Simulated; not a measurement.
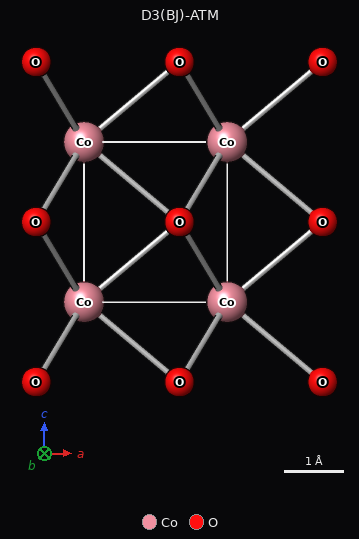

Crystalline CoO (a generated structure, set up in P-6m2), relaxed (cell and atoms) with several dispersion corrections. The picture shows the result with D3(BJ)-ATM. The picture is a ball-and-stick view of the cell of the calculation, seen along the b axis.

Computed with an electronic-structure code: PBE, built-in PAW. Set-up: plane-wave cutoff 420 eV; k-point mesh 11 × 11 × 10; occupations fermi-dirac; smearing width 0.05 eV; collinear spin; cell and atoms relaxed; force threshold 0.01 eV/Å.

```
dispersion correction  volume (Å³/atom)  a (Å)  c (Å)
           D3(BJ)-ATM             9.256  2.806  2.715
                   D4             9.257  2.806  2.715
               D3(BJ)                 ?      ?      ?
                 none             9.434  2.830  2.721
```

Q: Estimate the missing row from the others, and compare with the calculation.

A: With D3(BJ) the volume is the smallest of the series, below D3(BJ)-ATM (9.256). The calculation gives 9.225 Å³/atom (a = 2.801 Å, c = 2.715 Å). In order of volume: D3(BJ) < D3(BJ)-ATM ≈ D4 < none; the spread is 2.3 %.

Whether another phase lies lower wasn't checked.

Limits of the set-up: only the magnetic order of this start and cell was tried (total moment 3.0 μB per cell).

Time and hardware: 4 timed runs behind this (inputs of 2 atoms) took 33 to 44 s of wall time each, on 2 threads of Arm Neoverse V2. For example: PBE cell relaxation, 33 s; PBE+D4 cell relaxation, 39 s; PBE+D3(BJ) cell relaxation, 41 s. This isn't a like-for-like benchmark. The hosts were shared, so the times are rough. The program was a development build.
